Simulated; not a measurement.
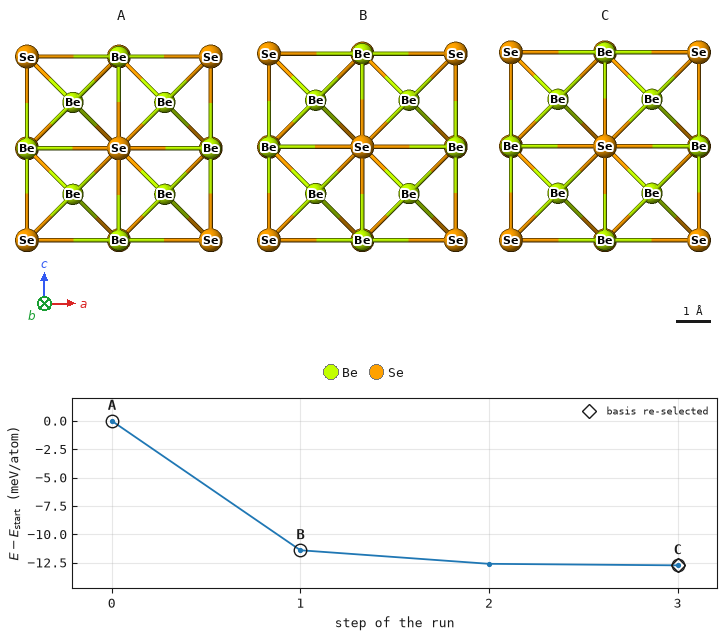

Frames of a relaxation of solid Be$_{2}$Se (a generated structure, set up in F-43m) (coarse preliminary run), marked on the history of the run. The picture is a ball-and-stick view of the conventional cell (4 times the calculation's cell), seen along the b axis. Lengths and directions refer to the drawn axes.

Computed with DFT PBE, scalar-relativistic, plane waves, PAW.

Input
```yaml
crystal:
  lattice:
    - [0.0, 2.70435879, 2.70435879]
    - [2.70435879, 0.0, 2.70435879]
    - [2.70435879, 2.70435879, 0.0]
  atoms:
    - { symbol: Be, position: [0.75, 0.75, 0.75] }
    - { symbol: Be, position: [0.5, 0.5, 0.5] }
    - { symbol: Se, position: [0.0, 0.0, 0.0] }
basis:
  ecutwfc: 420
kpoints:
  mp_grid: { grid: [6, 6, 6] }
hamiltonian:
  xc: pbe
scf:
  occupations: { method: gaussian, width: 0.1 }
  lower_state_search: "off"
output:
  forces: true
  stress: true
  eigenvalues: true
relax:
  adjacent_minimum: "off"
  f_tol: 0.04
  max_steps: 70
  cell: { stress_tol: 0.4 }
```

Command:
```bash
dft run input.yaml --threads 1 --pin off --max-ram 2560MiB --backend cpu --events-out ev --progress --plain --runs-dir out
```

What happens along the run?

Over 2 accepted moves (3 points after the start) the energy falls by 12.7 meV per atom. All forces vanish by symmetry, so only the cell relaxes. Pressure: 4.54 GPa at the start and 0.15 GPa at the end. The SCF was repeated once at an unchanged geometry on a basis and grid sized afresh for the cell, which shifted the energy by 0.1 meV per atom at most. No atom moves by more than 0.005 Å relative to the cell. The volume changes by +7.0 %, with a = b = c 5.409 → 5.533 Å (+2.3 %). Some distances before and after: Be2–Se3 2.704 → 2.766 Å, Be1–Se3 2.342 → 2.396 Å. The space group stays F-43m (No. 216). Energy changes below include the shifts from bases selected anew. From step 0 to 1: volume +4.9 %, energy −11.4 meV per atom. From step 1 to 3: volume +2.0 %, energy −1.3 meV per atom.

Time and hardware: the PBE cell relaxation behind this (3 atoms in its input) took 3.5 s of wall time on one thread of AMD EPYC 7R43 (Zen 3), with a peak memory of 0.36 GiB. The host was shared with other jobs. The program was a development build.
